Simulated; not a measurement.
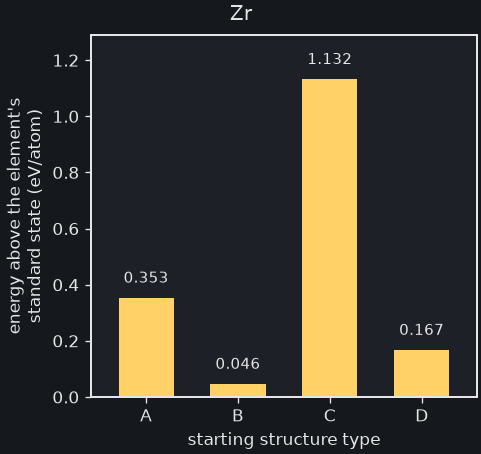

Plotted: energy above the element's standard state of each starting structure type for Zr. The labels are replaced by letters. In alphabetical order the cases are: black phosphorus type; dhcp; graphite type; simple hexagonal.

How it was computed, with an electronic-structure code: a formula put on the sites of a structure type, uncorrected energy per atom over the elements' standard states (H N O F Cl as gases), plane-wave PAW DFT, cell and atoms relaxed at 0 K and 0 GPa, spin start parallel or as listed, metals to 4 meV/atom. Level: PBEsol, no spin polarisation.

wave cutoff 420 eV.

The names give the starting types; a cell can relax into another structure.

**Which letter stands for which starting structure type?**

A: simple hexagonal (0.353 eV/atom); B: dhcp (0.046 eV/atom); C: graphite type (1.132 eV/atom); D: black phosphorus type (0.167 eV/atom).

Timing: 4 timed runs behind this (PBEsol cell relaxation) took 55 s to 5.7 min of wall time each, on one thread (processor not recorded). The program was a development build.
